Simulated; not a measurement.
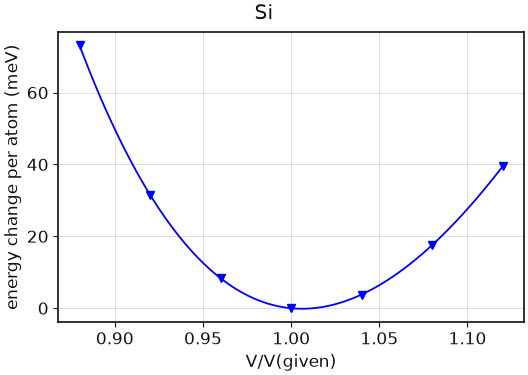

The plot gives the computed energy change per atom against V/V(given) for Si, space group Fm-3m (No. 225).

The given structure:
```
Si
1.0
     0.00000    1.90052    1.90052
     1.90052    0.00000    1.90052
     1.90052    1.90052    0.00000
Si
1
Direct
  0.00000 0.00000 0.00000
```

Calculation: plane-wave DFT, scalar-relativistic PAW made under PBE with cores redone for the functional, no dispersion; the given relaxed cell is scaled uniformly, energy at zero smearing counts from the unscaled cell, pressure at the given Fermi-Dirac smearing is positive in compression. Level: r2SCAN, no spin polarisation.

- wave cutoff: 500 eV
- smearing width: 0.1 eV
- k mesh: 16×16×16

V(given) is 13.73 Å³/atom.

From this curve and the settings, what does the calculation give for the pressure at the same points?

The pressure falls from 15.60 GPa at V/V(given) 0.88 to −7.21 GPa at 1.12, and changes sign near 1.01.

```json
{"V/V(given)": "0.88", "pressure (GPa)": "15.60"}
{"V/V(given)": "0.92", "pressure (GPa)": "9.26"}
{"V/V(given)": "0.96", "pressure (GPa)": "4.43"}
{"V/V(given)": "1.00", "pressure (GPa)": "0.57"}
{"V/V(given)": "1.04", "pressure (GPa)": "-2.60"}
{"V/V(given)": "1.08", "pressure (GPa)": "-5.17"}
{"V/V(given)": "1.12", "pressure (GPa)": "-7.21"}
```

Run times: 7 timed runs behind this (r2SCAN equation of state) took 2.5 to 3.9 s of wall time each (median 3.1 s), on one thread of Intel Xeon Platinum 8259CL (Skylake/Cascade Lake). Launch command: `dft run input.yaml --threads 1 --pin off --max-ram 3584MiB --backend cpu --events-out ev --progress --plain --runs-dir out`. The hosts were shared, so the times are rough. The program was a development build.
